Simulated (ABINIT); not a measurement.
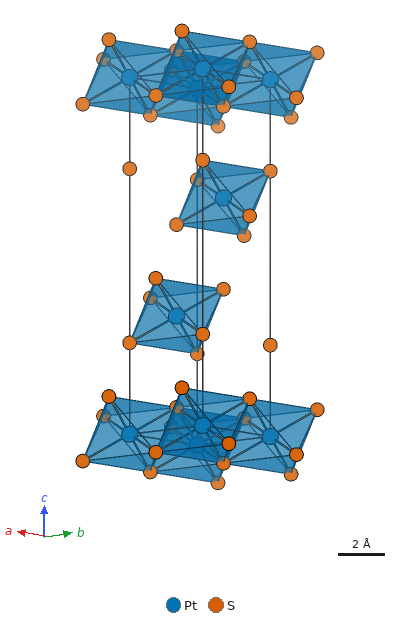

Fig. 1: The structure as given in the input (polyhedral view of the cell 3 times as large as that of the calculation, set on its symmetry axes, seen at an oblique angle; polyhedra are completed across the faces of the cell). An atom can appear more than once, as a periodic image.

PtS2: single-point calculation

System: PtS2 (3 atoms in the cell).
Method: Kohn-Sham DFT of a periodic cell, PBE, JTH PAW PBE v2.0, no spin polarisation (ABINIT 10.8.3).

The structure was built on a prototype by a generator; it need not be a known phase.

**The program's output**
```
.Version 10.8.3 of ABINIT
 Symmetries : space group R-3 m (#166); Bravais hR (rhombohedral)
================================================================================
 Values of the parameters that define the memory need of the present run
     intxc =       0    ionmov =       0      iscf =      17    lmnmax =      18
     lnmax =       6     mgfft =      45  mpssoang =       3    mqgrid =    3001
     natom =       3  nloc_mem =       2    nspden =       1   nspinor =       1
    nsppol =       1      nsym =      12    n1xccc =       1    ntypat =       2
    occopt =       3   xclevel =       2
       mpw =        1682          nfft =       91125          nkpt =          85
 PAW method is used; the additional fine FFT grid is defined by:
   mgfftf=        64    nfftf =    262144
================================================================================
================================================================================

--------------------------------------------------------------------------------
------------- Echo of variables that govern the present computation ------------
--------------------------------------------------------------------------------
 -outvars: echo values of preprocessed input variables --------
            acell      1.0799678386E+01  1.0799678386E+01  1.0799678386E+01 Bohr
              amu      1.95080000E+02  3.20660000E+01
             ecut      2.00000000E+01 Hartree
           enunit           1
                       outvar_i_n : Printing only first  50 k-points.
              ixc          11
                       outvar_i_n : Printing only first  50 k-points.
         kptrlatt        9    0    0      0    9    0      0    0    9
          kptrlen      6.02668255E+01
            natom           3
            nband          15
            ngfft          45      45      45
          ngfftdg          64      64      64
             nkpt          85
            nstep         100
             nsym          12
           ntypat           2
                       prtocc : prtvol=0, do not print more k-points.
           occopt           3
        pawecutdg      4.00000000E+01 Hartree
         pawxcdev           0
        prtebands           0
           prteig           0
           prtpot           1
         prtvclmb           1
           prtvha           1
            prtwf           0
            rprim      3.1002390950E-01  1.7899205752E-01  9.3372748641E-01
                      -3.1002362364E-01  1.7899255265E-01  9.3372748641E-01
                      -2.8586563960E-07 -3.5798461017E-01  9.3372748641E-01
          spgroup         166
           tolvrs      1.00000000E-09
           tsmear      1.83746611E-03 Hartree
            typat      1  2  2
           useylm           1
                       outvars : Printing only first  50 k-points.
           xangst      0.0000000000E+00  0.0000000000E+00  0.0000000000E+00
                      -1.0522570593E-16  2.0881652410E-16  1.1907997110E+01
                       1.1143731931E-16  8.1003041455E-17  4.1006028900E+00
            xcart      0.0000000000E+00  0.0000000000E+00  0.0000000000E+00
                      -1.9884776562E-16  3.9460604111E-16  2.2502853246E+01
                       2.1058601370E-16  1.5307356371E-16  7.7490164132E+00
             xred      0.0000000000E+00  0.0000000000E+00  0.0000000000E+00
                       7.4385000000E-01  7.4385000000E-01  7.4385000000E-01
                       2.5615000000E-01  2.5615000000E-01  2.5615000000E-01
            znucl       78.00000   16.00000

================================================================================

 chkinp: Checking input parameters for consistency.

================================================================================
== DATASET  1 ==================================================================

--- !DatasetInfo
iteration_state: {dtset: 1, }
dimensions: {natom: 3, nkpt: 85, mband: 15, nsppol: 1, nspinor: 1, nspden: 1, mpw: 1682, }
cutoff_energies: {ecut:  20.0, pawecutdg:  40.0, }
electrons: {nelect:   2.20000000E+01, charge:   0.00000000E+00, occopt:   3.00000000E+00, tsmear:   1.83746611E-03, }
meta: {optdriver: 0, ionmov: 0, optcell: 0, iscf: 17, paral_kgb: 0, }
...

 Exchange-correlation functional for the present dataset will be:
  GGA: Perdew-Burke-Ernzerhof functional - ixc=11
  J.P.Perdew, K.Burke, M.Ernzerhof, PRL 77, 3865 (1996)

 Real(R)+Recip(G) space primitive vectors, cartesian coordinates (Bohr,Bohr^-1):
 R(1)=  3.3481585  1.9330567 10.0839566  G(1)=  0.1493360  0.0862190  0.0330558
 R(2)= -3.3481554  1.9330620 10.0839566  G(2)= -0.1493358  0.0862192  0.0330558
 R(3)= -0.0000031 -3.8661187 10.0839566  G(3)= -0.0000001 -0.1724382  0.0330558
 Unit cell volume ucvol=  3.9159146E+02 bohr^3
 Angles (23,13,12)=  3.61213256E+01  3.61213256E+01  3.61213256E+01 degrees

 Coarse grid specifications (used for wave-functions):

 getcut: wavevector=  0.0000  0.0000  0.0000  ngfft=  45  45  45
         ecut(hartree)=     20.000   => boxcut(ratio)=   2.02421

 Fine grid specifications (used for densities):

 getcut: wavevector=  0.0000  0.0000  0.0000  ngfft=  64  64  64
         ecut(hartree)=     40.000   => boxcut(ratio)=   2.08158

--- Pseudopotential description ------------------------------------------------
- pspini: atom type   1  psp file is ./Pt.GGA_PBE-JTH.xml
 Pseudopotential format is: paw10
 basis_size (lnmax)=  6 (lmn_size= 18), orbitals=   0   0   1   1   2   2
 Spheres core radius: rc_sph= 2.51621648
 Shapefunction is SIN type: shapef(r)=[sin(pi*r/rshp)/(pi*r/rshp)]**2
 Radius for shape functions =  2.25451594
 Compensation charge density is not taken into account in XC energy/potential

- pspini: atom type   2  psp file is ./S.GGA_PBE-JTH.xml
 Pseudopotential format is: paw10
 basis_size (lnmax)=  4 (lmn_size=  8), orbitals=   0   0   1   1
 Spheres core radius: rc_sph= 1.90380259
 Shapefunction is SIN type: shapef(r)=[sin(pi*r/rshp)/(pi*r/rshp)]**2
 Radius for shape functions =  1.40128485
 Compensation charge density is not taken into account in XC energy/potential

   8.43971520E+02                                ecore*ucvol(ha*bohr**3)
--------------------------------------------------------------------------------

================================================================================

--- !BeginCycle
iteration_state: {dtset: 1, }
solver: {iscf: 17, nstep: 100, nline: 4, wfoptalg: 10, }
tolerances: {tolvrs: 1.00E-09, }
...

     iter   Etot(hartree)      deltaE(h)  residm     nres2
 ETOT  1  -47.644182326908    -4.764E+01 7.442E-02 5.933E+01
 ETOT  2  -47.824342748012    -1.802E-01 2.669E-02 6.244E+01
 ETOT  3  -47.686243203075     1.381E-01 7.155E-03 5.562E+00
 ETOT  4  -47.704803428470    -1.856E-02 2.148E-03 1.104E+00
 ETOT  5  -47.705314470923    -5.110E-04 6.422E-03 1.324E-01
 ETOT  6  -47.705374584357    -6.011E-05 1.429E-03 2.966E-02
 ETOT  7  -47.705327119674     4.746E-05 1.017E-03 6.897E-03
 ETOT  8  -47.705343709935    -1.659E-05 3.285E-04 1.232E-03
 ETOT  9  -47.705344234412    -5.245E-07 2.374E-04 4.806E-04
 ETOT 10  -47.705343980136     2.543E-07 1.666E-04 6.260E-05
 ETOT 11  -47.705344053401    -7.327E-08 1.122E-04 7.946E-06
 ETOT 12  -47.705344076391    -2.299E-08 7.477E-05 7.364E-07
 ETOT 13  -47.705344076850    -4.594E-10 4.866E-05 5.430E-08
 ETOT 14  -47.705344077154    -3.040E-10 3.168E-05 1.935E-08
 ETOT 15  -47.705344077180    -2.603E-11 2.033E-05 1.113E-08
 ETOT 16  -47.705344077175     4.789E-12 1.312E-05 8.831E-09
 ETOT 17  -47.705344077169     6.409E-12 8.366E-06 3.531E-09
 ETOT 18  -47.705344077165     4.199E-12 5.393E-06 1.580E-10

 At SCF step   18       nres2   =  1.58E-10 < tolvrs=  1.00E-09 =>converged.

 Cartesian components of stress tensor (hartree/bohr^3)
  sigma(1 1)= -1.35229399E-04  sigma(3 2)=  0.00000000E+00
  sigma(2 2)= -1.35229399E-04  sigma(3 1)=  0.00000000E+00
  sigma(3 3)= -1.27851431E-04  sigma(2 1)=  0.00000000E+00

--- !ResultsGS
iteration_state: {dtset: 1, }
comment   : Summary of ground state results
lattice_vectors:
- [  3.3481585,   1.9330567,  10.0839566, ]
- [ -3.3481554,   1.9330620,  10.0839566, ]
- [ -0.0000031,  -3.8661187,  10.0839566, ]
lattice_lengths: [  10.79968,   10.79968,   10.79968, ]
lattice_angles: [ 36.121,  36.121,  36.121, ] # degrees, (23, 13, 12)
lattice_volume:   3.9159146E+02
convergence: {deltae:  4.199E-12, res2:  1.580E-10, residm:  5.393E-06, diffor: null, }
etotal    :  -4.77053441E+01
entropy   :   0.00000000E+00
fermie    :   2.27722759E-01
cartesian_stress_tensor: # hartree/bohr^3
- [ -1.35229399E-04,   0.00000000E+00,   0.00000000E+00, ]
- [  0.00000000E+00,  -1.35229399E-04,   0.00000000E+00, ]
- [  0.00000000E+00,   0.00000000E+00,  -1.27851431E-04, ]
pressure_GPa:   3.9062E+00
xred      :
- [  0.0000E+00,   0.0000E+00,   0.0000E+00, Pt]
- [  7.4385E-01,   7.4385E-01,   7.4385E-01,  S]
- [  2.5615E-01,   2.5615E-01,   2.5615E-01,  S]
cartesian_forces: # hartree/bohr
- [ -1.44560290E-19,   7.22801448E-20,   7.22801448E-20, ]
- [  1.49136366E-19,   3.12934775E-19,   1.04910069E-03, ]
- [ -4.57607598E-21,  -3.85214920E-19,  -1.04910069E-03, ]
force_length_stats: {min:   1.77049473E-19, max:   1.04910069E-03, mean:   6.99400459E-04, }
...

 Integrated electronic density in atomic spheres:
 ------------------------------------------------
 Atom  Sphere_radius  Integrated_density
    1        2.51622          8.73862500
    2        1.90380          3.53701380
    3        1.90380          3.53701380

================================================================================

 ----iterations are completed or convergence reached----

 Mean square residual over all n,k,spin=   13.618E-09; max=  53.933E-07
 reduced coordinates (array xred) for    3 atoms
       0.000000000000      0.000000000000      0.000000000000
       0.743850000000      0.743850000000      0.743850000000
       0.256150000000      0.256150000000      0.256150000000
 rms dE/dt=  8.6378E-03; max dE/dt=  1.0579E-02; dE/dt below (all hartree)
    1       0.000000000000      0.000000000000      0.000000000000
    2      -0.010579085765     -0.010579085765     -0.010579085765
    3       0.010579085765      0.010579085765      0.010579085765

 cartesian coordinates (angstrom) at end:
    1      0.00000000000000     0.00000000000000     0.00000000000000
    2     -0.00000000000000     0.00000000000000    11.90799711000000
    3      0.00000000000000     0.00000000000000     4.10060289000000

 cartesian forces (hartree/bohr) at end:
    1     -0.00000000000000     0.00000000000000     0.00000000000000
    2      0.00000000000000     0.00000000000000     0.00104910068874
    3     -0.00000000000000    -0.00000000000000    -0.00104910068874
 frms,max,avg= 4.9455081E-04 1.0491007E-03   0.000E+00  0.000E+00  0.000E+00 h/b

 cartesian forces (eV/Angstrom) at end:
    1     -0.00000000000000     0.00000000000000     0.00000000000000
    2      0.00000000000000     0.00000000000000     0.05394692644258
    3     -0.00000000000000    -0.00000000000000    -0.05394692644258
 frms,max,avg= 2.5430825E-02 5.3946926E-02   0.000E+00  0.000E+00  0.000E+00 e/A
 length scales= 10.799678385615 10.799678385615 10.799678385615 bohr
              =  5.714943682872  5.714943682872  5.714943682872 angstroms
 Fermi (or HOMO) energy (eV) =   6.19665   Average Vxc (eV)= -10.14732
 Eigenvalues (   eV  ) for nkpt=  85  k points:
 kpt#   1, nband= 15, wtk=  0.00137, kpt=  0.0000  0.0000  0.0000 (reduced coord)
  -9.06626   -6.43998   -0.70153   -0.42783   -0.42783    2.26228    2.26228    4.12631
   5.01992    5.01992    5.74592    8.26439    8.26439   10.90156   11.29586
 prteigrs : prtvol=0 or 1, do not print more k-points.

--- !EnergyTerms
iteration_state     : {dtset: 1, }
comment             : Components of total free energy in Hartree
kinetic             :  1.69268544921561E+01
hartree             :  1.04111980955118E+01
xc                  : -1.03094809958816E+01
Ewald energy        : -4.15784165593448E+01
psp_core            :  2.15523475096969E+00
local_psp           : -3.20406152930165E+01
PAW spherical_terms :  6.72988636772094E+00
internal            : -4.77053391418842E+01
'-kT*entropy'       : -3.23552032175112E-07
total_energy        : -4.77053394654362E+01
total_energy_eV     : -1.29812841818963E+03
...

--- !EnergyTermsDC
iteration_state     : {dtset: 1, }
comment             : '"Double-counting" decomposition of free energy'
band_energy         :  3.35579385522522E-01
Ewald energy        : -4.15784165593448E+01
psp_core            :  2.15523475096969E+00
xc_dc               : -9.74325014329197E+00
PAW spherical_terms :  1.12550881253184E+00
internal            : -4.77053437536127E+01
'-kT*entropy'       : -3.23552032175112E-07
total_energy_dc     : -4.77053440771647E+01
total_energy_dc_eV  : -1.29812854368115E+03
...

--- !EnergyTermsWithPAWCore
iteration_state     : {dtset: 1, }
comment             : 'Components of total free energy, including PAW core contributions'
Total energy        : -1.92121683890276E+04
Total energy DC     : -1.92121683936393E+04
Total energy (eV)   : -5.22789734656657E+05
Total energy DC (eV): -5.22789734782149E+05
...

 Cartesian components of stress tensor (hartree/bohr^3)
  sigma(1 1)= -1.35229399E-04  sigma(3 2)=  0.00000000E+00
  sigma(2 2)= -1.35229399E-04  sigma(3 1)=  0.00000000E+00
  sigma(3 3)= -1.27851431E-04  sigma(2 1)=  0.00000000E+00

-Cartesian components of stress tensor (GPa)         [Pressure=  3.9062E+00 GPa]
- sigma(1 1)= -3.97858629E+00  sigma(3 2)=  0.00000000E+00
- sigma(2 2)= -3.97858629E+00  sigma(3 1)=  0.00000000E+00
- sigma(3 3)= -3.76151896E+00  sigma(2 1)=  0.00000000E+00

== END DATASET(S) ==============================================================
================================================================================

 -outvars: echo values of variables after computation  --------
            acell      1.0799678386E+01  1.0799678386E+01  1.0799678386E+01 Bohr
           etotal     -4.7705344077E+01
            fcart     -1.4456028966E-19  7.2280144832E-20  7.2280144832E-20
                       1.4913636564E-19  3.1293477472E-19  1.0491006887E-03
                      -4.5760759798E-21 -3.8521491956E-19 -1.0491006887E-03
            rprim      3.1002390950E-01  1.7899205752E-01  9.3372748641E-01
                      -3.1002362364E-01  1.7899255265E-01  9.3372748641E-01
                      -2.8586563960E-07 -3.5798461017E-01  9.3372748641E-01
           strten     -1.3522939945E-04 -1.3522939945E-04 -1.2785143090E-04
                       0.0000000000E+00  0.0000000000E+00  0.0000000000E+00
           xangst      0.0000000000E+00  0.0000000000E+00  0.0000000000E+00
                      -1.0522570593E-16  2.0881652410E-16  1.1907997110E+01
                       1.1143731931E-16  8.1003041455E-17  4.1006028900E+00
             xred      0.0000000000E+00  0.0000000000E+00  0.0000000000E+00
                       7.4385000000E-01  7.4385000000E-01  7.4385000000E-01
                       2.5615000000E-01  2.5615000000E-01  2.5615000000E-01
 Calculation completed.
```

The run was set up as follows.

**Input file**
```
# Pseudopotentials
pp_dirpath "./"
pseudos "Pt.GGA_PBE-JTH.xml, S.GGA_PBE-JTH.xml"

# Structure
structure "poscar:POSCAR"
natom 3

# Plane-wave basis
ecut 20.0
pawecutdg 40.0
pawxcdev 0

# k points
kptopt 1
ngkpt 9 9 9
nshiftk 1
shiftk 0.0 0.0 0.0

# Exchange and correlation
ixc 11

# Bands and occupations
nband 15
occopt 3
tsmear 0.05 eV

# SCF cycle
nstep 100
tolvrs 1.0e-9

# Output
iomode 3
prtwf 0
prteig 0
prtebands 0
enunit 1
prtden 1
prtvha 1
prtvclmb 1
prtpot 1
```

**File POSCAR**
```
PtS2
1.0
    1.7717700000      1.0229300000      5.3362000000
   -1.7717700000      1.0229300000      5.3362000000
    0.0000000000     -2.0458600000      5.3362000000
Pt S
1 2
Direct
    0.0000000000      0.0000000000      0.0000000000  Pt
    0.7438500000      0.7438500000      0.7438500000  S
    0.2561500000      0.2561500000      0.2561500000  S
```

Run as:
```bash
abinit run.abi > log 2>&1
```

**Key numbers**

```csv
quantity,value
outcome,converged
space group (tolerance 0.01 Å),R-3m (166)
electrons treated,22
free energy,−1298.1285 eV
Fermi energy,6.197 eV
gap on the k-point mesh,0.84 eV
pressure,3.91 GPa
largest force (length of the vector),0.054 eV/Å
hardware,"1 thread of Arm Neoverse V1, 24 GiB of memory available, shared host"
wall time,3.6 min
peak memory,0.26 GiB
```

**Notes**

Spin–orbit coupling is left out, which matters for Pt.
